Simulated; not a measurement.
AcClO and related structures: several calculations on one system

**1. Relaxation**

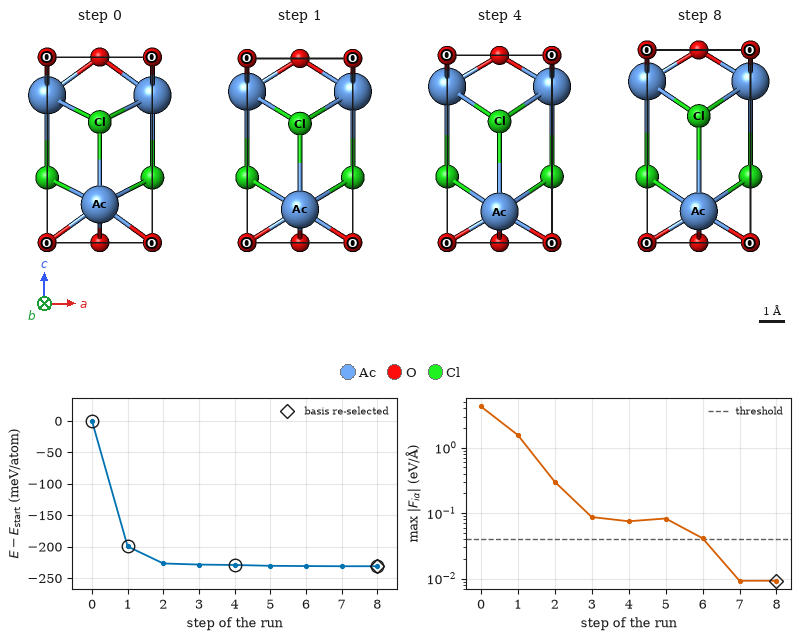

Frames of a relaxation of solid AcClO (built on the PbFCl type) (coarse preliminary run), marked on the history of the run. A ball-and-stick model of the cell of the calculation, seen along the b axis.

These are results of an electronic-structure code, DFT PBEsol, scalar-relativistic, plane waves, PAW, not measurements.

Input
```yaml
crystal:
  lattice:
    - [4.2977765157, 0.0, 0.0]
    - [0.0, 4.2977765157, 0.0]
    - [0.0, 0.0, 7.5770531954]
  atoms:
    - { symbol: Ac, position: [0.5, 0.0, 0.2058] }
    - { symbol: Ac, position: [0.0, 0.5, 0.7942] }
    - { symbol: O, position: [0.0, 0.0, 0.0] }
    - { symbol: O, position: [0.5, 0.5, 0.0] }
    - { symbol: Cl, position: [0.5, 0.0, 0.6497] }
    - { symbol: Cl, position: [0.0, 0.5, 0.3503] }
basis:
  ecutwfc: 600
  ecutrho_ratio: 5
kpoints:
  mp_grid: { grid: [4, 4, 4] }
hamiltonian:
  xc: pbesol
scf:
  occupations: { method: gaussian, width: 0.05 }
output:
  forces: true
  stress: true
  eigenvalues: true
relax:
  f_tol: 0.04
  max_steps: 40
  cell: { stress_tol: 0.4, fix: [volume] }
```

Run as
```bash
dft run input.yaml --threads 8 --pin off --max-ram 12288MiB --backend cpu --events-out ev --progress --plain --runs-dir out
```

Question: Describe the path.

Answer: The largest moves relative to the cell, 0.34 Å, are those of Ac1 and Ac2. Ac1 goes along −c. By element the largest moves are Ac 0.34 Å, Cl 0.06 Å. O stays in place. The drawn cell changes at constant volume: a = b 4.298 → 4.218 Å (−1.9 %), c 7.577 → 7.868 Å (+3.8 %). Some distances before and after: Ac1–Cl5 3.363 → 3.888 Å, Ac1–Cl5 (another image) 4.214 → 3.980 Å, Ac1–O3 2.655 → 2.468 Å, Ac1–Cl6 3.230 → 3.302 Å. Bond angles that change, for instance: Ac1–Cl6–Ac1 140.4° → 129.2°, Ac1–O3–Ac1 108.1° → 117.4°, Ac1–Cl6–Ac2 109.8° → 115.4°. The space group stays P4/nmm (No. 129). After 7 accepted moves (8 points after the start) the energy has fallen by 231 meV per atom. The largest force component goes from 4.3 to 0.0093 eV/Å. The pressure goes from −11.09 to −3.42 GPa. At 1 point the geometry stayed and the basis and grid were re-selected for the new cell (energy shift of less than 0.05 meV per atom at most each time). Cost: 15 s on 8 threads of Arm Neoverse V2, with other jobs on the host, peak memory 1.1 GiB. From step 0 to 1: Ac atoms move most (0.19 Å), energy −199 meV per atom. From step 1 to 4: Ac atoms move most (0.11 Å), energy −29.5 meV per atom. From step 4 to 8: Cl atoms move most (0.08 Å), energy −2.0 meV per atom.

```json
{"step": "0", "E − E(0), meV/atom": "0.00", "largest force component, eV/Å": "4.2812", "pressure, GPa": "-11.09", "note": ""}
{"step": "1", "E − E(0), meV/atom": "-199.44", "largest force component, eV/Å": "1.5619", "pressure, GPa": "-8.00", "note": ""}
{"step": "2", "E − E(0), meV/atom": "-226.48", "largest force component, eV/Å": "0.3010", "pressure, GPa": "-4.82", "note": ""}
{"step": "3", "E − E(0), meV/atom": "-228.25", "largest force component, eV/Å": "0.0871", "pressure, GPa": "-5.22", "note": ""}
{"step": "4", "E − E(0), meV/atom": "-228.93", "largest force component, eV/Å": "0.0751", "pressure, GPa": "-5.06", "note": ""}
{"step": "5", "E − E(0), meV/atom": "-230.21", "largest force component, eV/Å": "0.0828", "pressure, GPa": "-4.15", "note": ""}
{"step": "6", "E − E(0), meV/atom": "-230.64", "largest force component, eV/Å": "0.0413", "pressure, GPa": "-3.61", "note": ""}
{"step": "7", "E − E(0), meV/atom": "-230.89", "largest force component, eV/Å": "0.0092", "pressure, GPa": "-3.42", "note": ""}
{"step": "8", "E − E(0), meV/atom": "-230.90", "largest force component, eV/Å": "0.0093", "pressure, GPa": "-3.42", "note": "same geometry, new basis"}
```

**2. Relaxation**

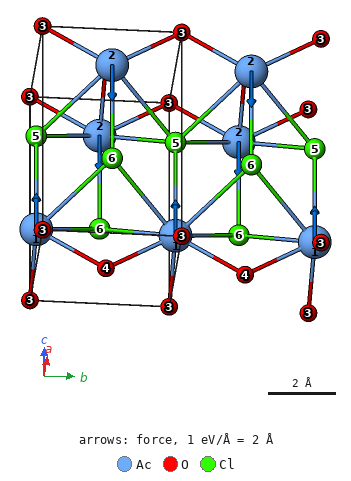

Starting geometry of a crystal of AcClO (built on the PbFCl type) (coarse preliminary run) with the computed forces as blue arrows. The picture is a ball-and-stick view of the cell of the calculation, repeated 1 × 2 × 1 with one cell outlined, seen from a free direction.

Case: volume 20.572 Å^3/atom.

All numbers below come from an electronic-structure code, DFT PBEsol, scalar-relativistic, plane waves, PAW. (plane-wave cutoff 600 eV; k-point mesh 4 × 4 × 4; occupations gaussian; smearing width 0.05 eV; no spin polarisation; cell relaxed at fixed volume; force threshold 0.04 eV/Å; at most 40 steps)

What follows when this structure is relaxed?

Answer. It isn't relaxed: the largest force vector, on Ac atoms, is 0.64 eV/Å. The atoms end up moving mostly along the starting forces (cosine between the two patterns 0.98). The largest moves relative to the cell, 0.034 Å, are those of Ac1 and Ac2. Ac2 goes along −c. By element the largest moves are Ac 0.034 Å, Cl 0.008 Å. O stays in place. The drawn cell changes at constant volume: a = b 4.180 → 4.193 Å (+0.3 %), c 7.066 → 7.021 Å (−0.6 %). Near-neighbour distances that change, for instance: Ac1–Cl5 3.232 → 3.170 Å, Ac1–O3 2.431 → 2.450 Å, Ac1–Cl5 (another image) 3.834 → 3.852 Å, Ac1–Cl6 3.249 → 3.244 Å. The space group stays P4/nmm (No. 129). After 1 accepted move (3 points after the start) the energy has fallen by 3.9 meV per atom. The largest force component goes from 0.64 to 0.025 eV/Å. The pressure goes from 1.96 to 0.76 GPa. The line search rejected the trial step at point 1 of the run, counted from 0. The SCF was repeated once at an unchanged geometry on a basis and grid sized afresh for the cell, which shifted the energy by less than 0.05 meV per atom at most.

**3. Path**

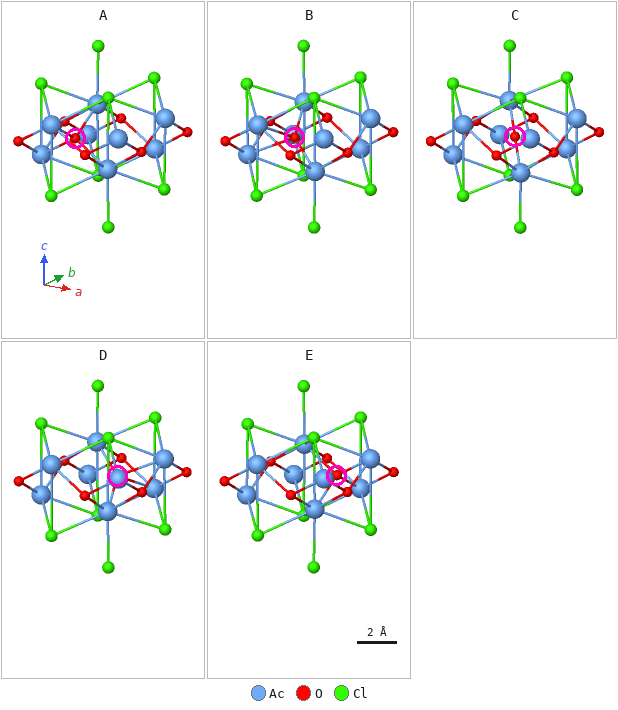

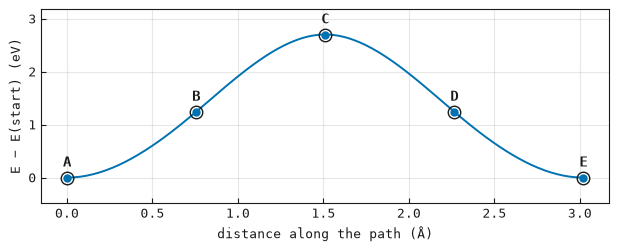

A nudged-elastic-band calculation for a defect cell of composition Ac$_{8}$Cl$_{8}$O$_{7}$ (23 atoms in the cell). Images are numbered from 0 (start) to 4 (end). Frames A to E are images 0, 1, 2, 3, 4. Style: ball-and-stick. Shown: the atoms within 5.1 Å of the middle of the path, from a free direction. The moving atom is ringed, with any periodic copies. Bonds to atoms that aren't drawn are left out.

Computed with DFT PBEsol, scalar-relativistic, plane waves, PAW. Settings: plane-wave cutoff 600 eV; k-point mesh 2 × 2 × 2; Gaussian smearing 0.05 eV; 3 movable images; climbing image.

What happens along the path, and what is the barrier?

Answer. The barrier is about 2.70 eV in both directions, with image 2 at the top; the ends have the same energy. It is a vacancy jump: a nearby atom moves into the empty site and leaves its own site empty. An O atom travels furthest, 2.94 Å from end to end, along [1 1 0], on a straight line. At the highest image its nearest neighbour (Ac) is 2.20 Å away, against 2.46 Å at the start, and the surrounding atoms stand up to 0.20 Å off the mean of their end positions. The band converged in 5 iterations. The largest component of the band force went from 3.7 to 0.069 eV/Å. The climbing image converged on the top of the path. Its curvatures weren't checked.

Limits of the set-up: the k-point mesh is coarse for a cell with partly filled bands; the periodic images lie only 7.0 Å apart, so the values are limited by the cell's size.
